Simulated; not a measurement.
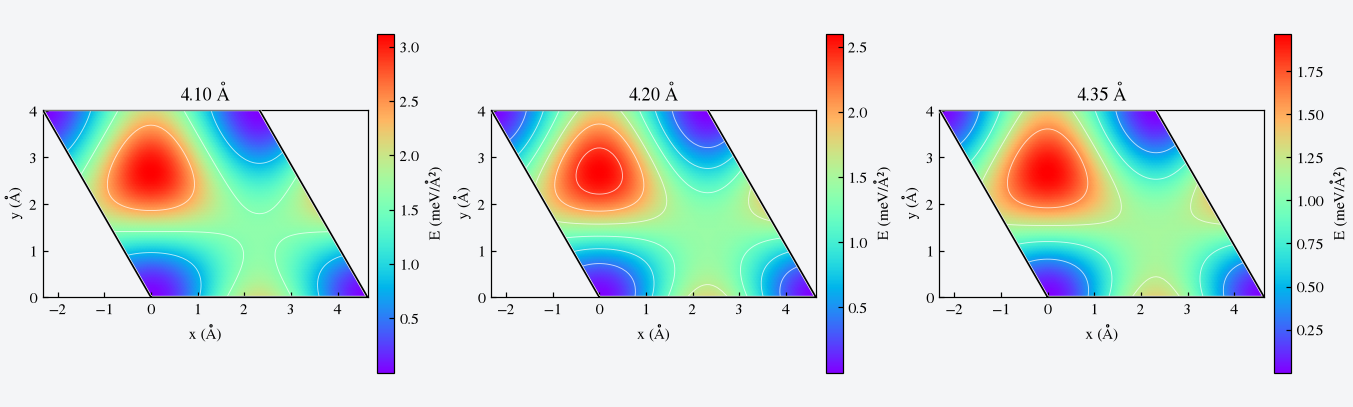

Three maps of one series, each from its own lowest grid point and on its own colour scale; the layer distance changes from map to map. A bilayer of two InSb sheets of the honeycomb type, the upper one turned by 180 degrees about the normal (4 atoms in the cell). The upper layer of a bilayer is slid over the lower one; relaxed at each slide: nothing; the origin of the map has Sb4 above In1. Places are given modulo a cell vector. The map is drawn in real space over the plane of the slide. The grid has 9 × 9 points. Energies: meV/Å², counted from the lowest grid point. At a held distance the lowest stacking need not be the one that binds best once the distance relaxes. Theory: DFT PBE+D3(BJ), scalar-relativistic, plane waves, PAW. Settings: cutoff 420 eV, k-mesh 6×6×1, gaussian smearing 0.05 eV, no spin polarisation.

In the figure: a smooth colour map with a few white contour lines, the outline of one cell of the plane. Between grid points the surface is interpolated.

The span runs from the lowest to the highest grid point; passes are read from the interpolated surfaces.

| layer distance | lowest grid point | span (meV/Å²) | easiest pass (meV/Å²) |
| --- | --- | --- | --- |
| 4.10 Å | Sb above In, the In behind them above Sb | 3.11 | 1.6 |
| 4.20 Å | Sb above In, the In behind them above Sb | 2.59 | 1.4 |
| 4.35 Å | Sb above In, the In behind them above Sb | 1.96 | 1.1 |

Question: One more map of the series was computed, for the layer distance 4.00 Å. What do you expect for it?

Answer: A straight line of ln(span) against the layer distance through the 3 maps has the slope −1.8 per Å (a decay length of 0.54 Å) and gives 3.75 meV/Å² at 4.00 Å. The computed span is 3.72 meV/Å², below the fit by 1 %. The lowest grid point is Sb above In, the In behind them above Sb, as for 4.10 Å, 4.20 Å and 4.35 Å. The easiest pass out of the lowest well is about 1.9 meV/Å².

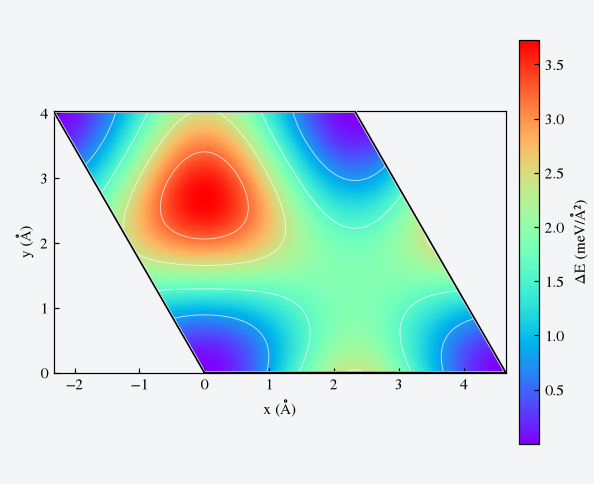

The map for 4.00 Å.

PAW datasets: the set soft_1.

Cost: 4 timed runs behind this (inputs of 4 atoms) needed 3.8 to 6.2 min of wall time each, on one thread of various Arm Neoverse and Intel Xeon processors. Launch command: `dft run input.yaml --threads 1 --pin off --max-ram 3072MiB --backend cpu --events-out ev --progress --plain --runs-dir out`. The hosts were shared, so the times are rough. The program was a development build.
